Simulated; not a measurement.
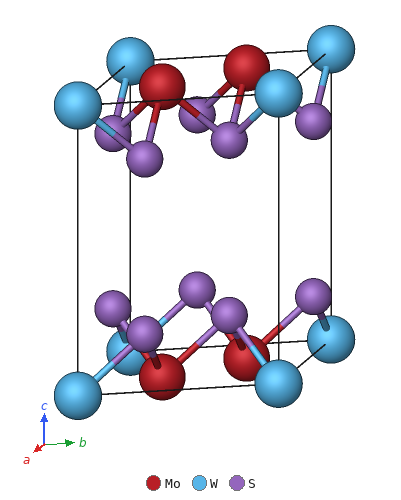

The structure above is drawn in ball-and-stick style and viewed slightly off an axis. The frame is the conventional unit cell; atoms at its boundary are shown with their periodic copies. Cell: a = 5.52 Å, b = 5.52 Å, c = 7.89 Å, α = 90.00°, β = 90.00°, γ = 120.00°.

The structure comes from a structure type filled with these elements by a generator (whether the compound takes this form wasn't checked). Earlier steps of the study, as a rule a relaxation of our own, may have changed the cell and positions, so they can lie some per cent off the listed ones. It went into a calculation with the program.

**Describe the crystal.**

Its composition is Mo$_{2}$WS$_{6}$. Its lattice is primitive hexagonal, its space group P-62m (No. 189). The cell has 9 atoms, namely 2 Mo, 1 W, 6 S. About every Mo there are six S in a trigonal prismatic arrangement at about 2.4 Å. W bonds to six S in a trigonal prismatic arrangement at about 2.4 Å. The S atoms are each bonded to two Mo and one W in a trigonal pyramidal arrangement (about 2.4 Å to Mo, 2.4 Å to W). Some metal-metal contacts may not be counted. The contacts within bonding distance build Mo2WS6 layers parallel to (001).

Theory: DFT PBE, scalar-relativistic, plane waves, PAW. Numerical settings: E_cut = 420 eV, k-point mesh 6×6×4, Gaussian smearing of 0.02 eV, no spin polarisation.

**Metal or not?**

A semiconductor at this level, with a gap of 1.48 eV, direct.

**State the Bader charges by element.**

Mo +1.23 e; W +1.41 e; S -0.64 e.

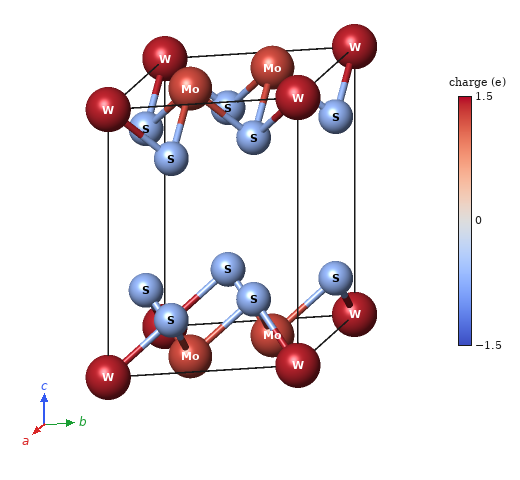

The atoms coloured by those charges. The run's cell of 9 atoms is drawn.

**Can this geometry be taken as optimised?**

Yes. The largest force is 0.01 eV/Å. The pressure is 0.0 GPa, close to zero.

The PBE single point behind this (9 atoms in its input) took 64 s of wall time on 4 threads of AMD EPYC 7R43 (Zen 3), with a peak memory of 1.3 GiB. The command was `dft run input.yaml --threads 4 --pin off --max-ram 8192MiB --backend cpu --events-out ev --progress --plain --runs-dir out`. The host was shared, so the time is rough. The program was a development build.
